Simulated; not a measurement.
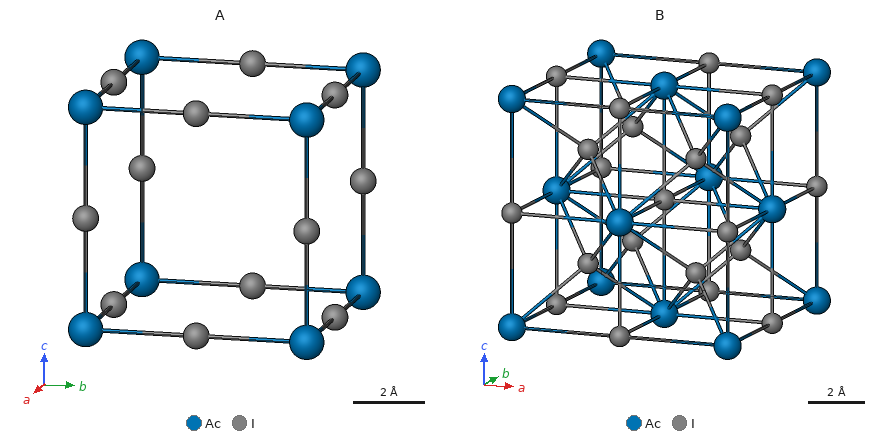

Two structures of AcI3, each relaxed to rest (conventional cells in solid outline, small ones repeated, not to one scale). Method: DFT PBE, scalar-relativistic, plane waves, PAW, without spin polarisation.

Name structures A and B.

Answer. A: ReO₃ type, Pm-3m. B: D0₃ (BiF₃ or Fe₃Al type), Fm-3m.

Which one is lower in energy?

Answer. A is lower, by 273 meV/atom at this level of theory (energies at zero smearing). Volumes: A 69.0, B 36.5 Å³/atom.

One or both may be structure types tried for this composition rather than known phases.

Of two timed runs behind this (PBE elastic-constant; inputs of 4 atoms), the shorter took 3.2 min of wall time and the longer 4.5 min, on 2 threads (processor not recorded). The program was a development build.
